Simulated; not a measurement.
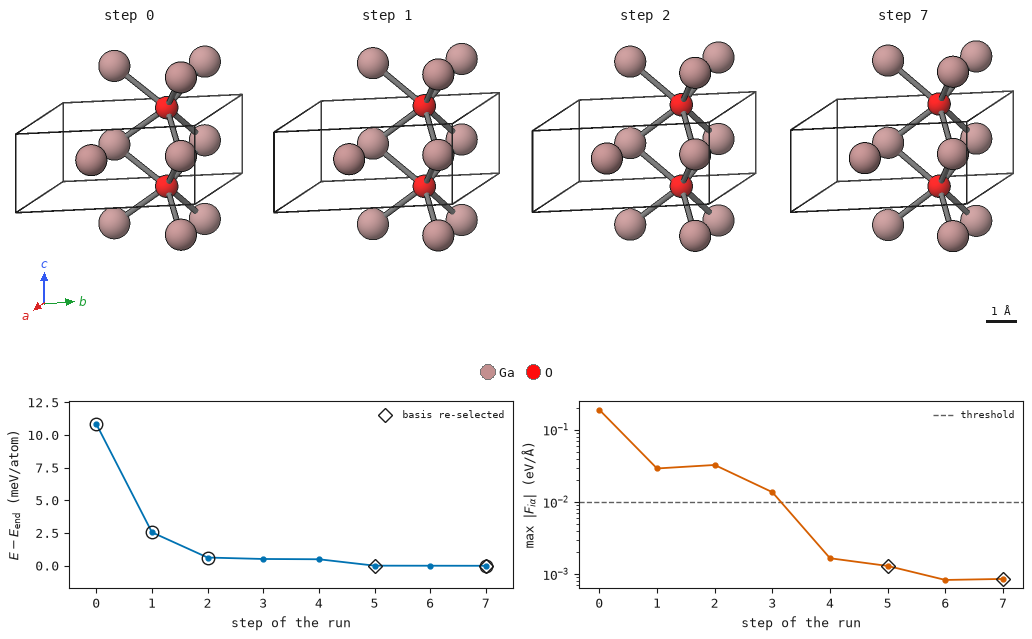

Frames of a relaxation of crystalline Ga$_{4}$O (a generated structure, set up in P-6m2), marked on the history of the run. A ball-and-stick model of the cell of the calculation, seen slightly off an axis.

Method: DFT PBE, scalar-relativistic, plane waves, PAW. (plane-wave cutoff 420 eV; k-point mesh 6 × 6 × 14; occupations gaussian; smearing width 0.1 eV; no spin polarisation; cell and atoms relaxed; force threshold 0.01 eV/Å; at most 80 steps)

**What happens along the run?**

After 5 accepted moves (7 points after the start) the energy has fallen by 10.9 meV per atom. Largest force component: 0.19 eV/Å at the start, 0.00086 eV/Å at the end. Pressure: 0.63 GPa at the start and 0.01 GPa at the end. The SCF was repeated twice at an unchanged geometry on a basis and grid sized afresh for the cell, which shifted the energy by 0.5 meV per atom at most. The largest moves relative to the cell, 0.020 Å, are those of Ga atoms. O stays in place. Cell: a = b 6.212 → 6.117 Å (−1.5 %), c 2.674 → 2.794 Å (+4.5 %). Volume +1.3 %. Among the angles between lasting bonds that change: O–Ga–O 72.8° → 76.7°, Ga–O–Ga 72.8° → 76.7°, Ga–O–Ga 88.4° → 85.5°. The space group stays P-6m2 (No. 187). Energy changes below include the shifts from bases selected anew. From step 0 to 1: Ga atoms move most (0.03 Å), volume +1.5 %, energy −8.3 meV per atom. From step 1 to 2: volume −0.8 %, energy −1.9 meV per atom. From step 2 to 7: volume +0.6 %, energy −0.6 meV per atom.

Limits of the set-up: without a dispersion correction the spacing of layers or molecules that only dispersion holds together is unreliable.

Timing: the PBE cell relaxation behind this (5 atoms in its input) needed 4.5 min (wall time) on one thread of Intel Xeon at 2.5 GHz (Skylake/Cascade Lake), with a peak memory of 0.45 GiB. The command was `dft run input.yaml --threads 1 --pin off --max-ram 2560MiB --backend cpu --events-out ev --progress --plain --runs-dir out`. The host was shared with other jobs. The program was a development build.
